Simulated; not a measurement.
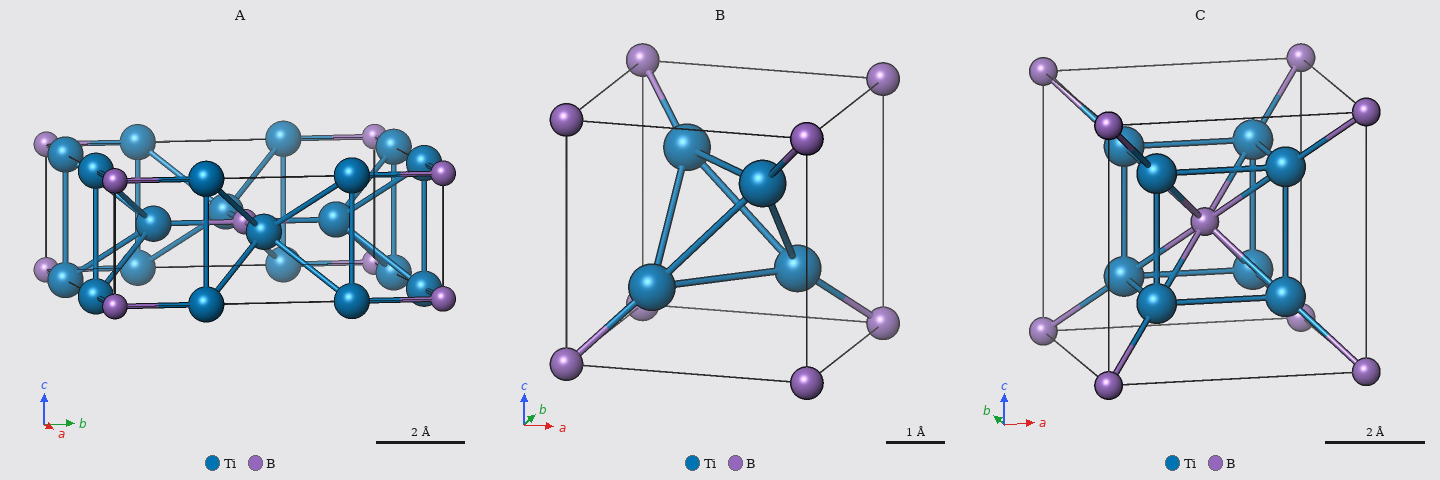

Three structures of Ti₄B, each relaxed to rest (conventional cells in solid outline, small ones repeated, each panel with its own scale). Method: DFT PBE, scalar-relativistic, plane waves, PAW, without spin polarisation.

> Give the type and space group of each panel.

A: 10 atoms a cell on a body-centred tetragonal lattice, I4/mmm; B: 5 atoms a cell on a primitive cubic lattice, P-43m; C: 10 atoms a cell on a body-centred cubic lattice, Im-3m.

> Which of these is lowest in energy, and how far above it do the others lie?

C, then A (+207 meV/atom) and B (+228 meV/atom), energies at zero smearing.

> Collect the results in a table.

| panel | structure | E − E(lowest) (meV/atom) | volume (Å³/atom) | gap (eV) |
| --- | --- | --- | --- | --- |
| C | Im-3m | 0 | 15.8 | metal |
| A | I4/mmm | 207 | 17.2 | metal |
| B | P-43m | 228 | 16.9 | metal |

Some of these may be structure types tried for this composition rather than known phases, and the most stable form need not be among them. Gaps are taken on the k-mesh, the band path or extra points of each run.

Run times: 3 timed runs behind this (PBE cell relaxation; inputs of 5 atoms) took 25 s to 3.9 min of wall time each, on one thread of Intel Xeon at 2.7 GHz. Launch command: `dft run input.yaml --threads 1 --pin off --max-ram 2560MiB --backend cpu --events-out ev --progress --plain --runs-dir out`. The hosts were shared, so the times are rough. The program was a development build.
